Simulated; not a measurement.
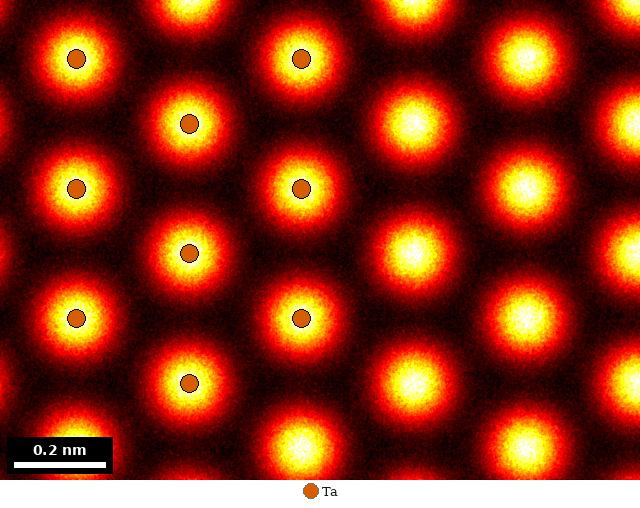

HAADF-like image of Ta (P6/mmm, No. 191) along [001]. Simulation: incoherent imaging, intensity Z^1.8 per atom, probe width 1.30 Å, thin sample. The probe carries 25 % of its weight in a tail 2.5 times as wide. Shot noise was added. Structure used: the geometry relaxed with the program, DFT, BLYP, plane waves (420 eV) with PAW, scalar-relativistic; the starting structure was generated, so it need not be a known form of this composition.

Coloured dots in one corner mark the columns of the model.

Q: Describe what the image shows.

A: The columns repeat on a hexagonal net with a repeat of 2.84 Å (plane group p6mm). All columns are alike (Ta). The shortest distance between visible columns is 2.84 Å in projection. Along the beam the structure repeats every 2.75 Å (by the cell; the image doesn't show it).

Run time: the BLYP relaxation behind this (3 atoms in its input) took 5.5 s of wall time on 2 threads of Intel Xeon 6975P-C (Granite Rapids). The host was shared, and the program was a development build.
